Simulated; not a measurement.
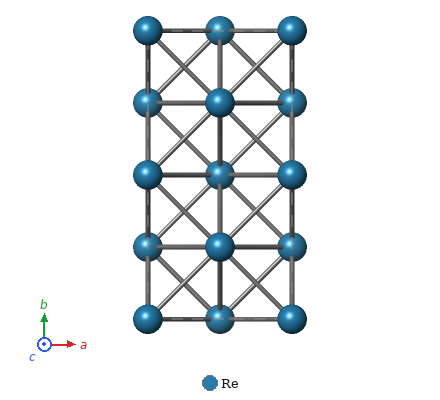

Re (Fm-3m, No. 225): a calculation's starting geometry; the starting structure was generated, so it need not be a known form of this composition.

Space group Fm-3m (No. 225). a = 3.915 Å, b = 3.915 Å, c = 3.915 Å, α = 90.00°, β = 90.00°, γ = 90.00°
```csv
atom,site,symmetry,x,y,z
Re,4a,m-3m,0.0000,0.0000,0.0000
```

### What will an iDPC-like image along [001] show? Simulated as the projected potential of neutral atoms (B = 0.8 Å²) blurred by a 0.92 Å probe, the thin-sample limit of integrated differential phase contrast. The display is stretched by a gamma of 0.8; percentages refer to the linear signal. The speckle of an amorphous layer was added.

The columns repeat on a square net with a repeat of 1.96 Å (plane group p4mm). All columns are alike (Re). The shortest distance between visible columns is 1.96 Å in projection. Along the beam the structure repeats every 3.92 Å (by the cell; the image doesn't show it).

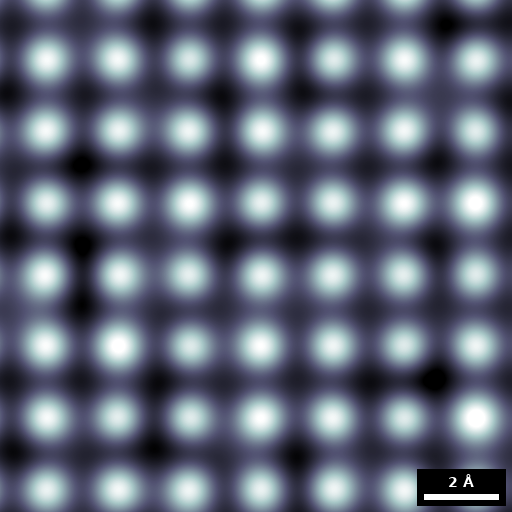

The simulated image.

Time and hardware: the PBE single point behind this needed 8.7 s on 2 threads (processor not recorded). The program was a development build.
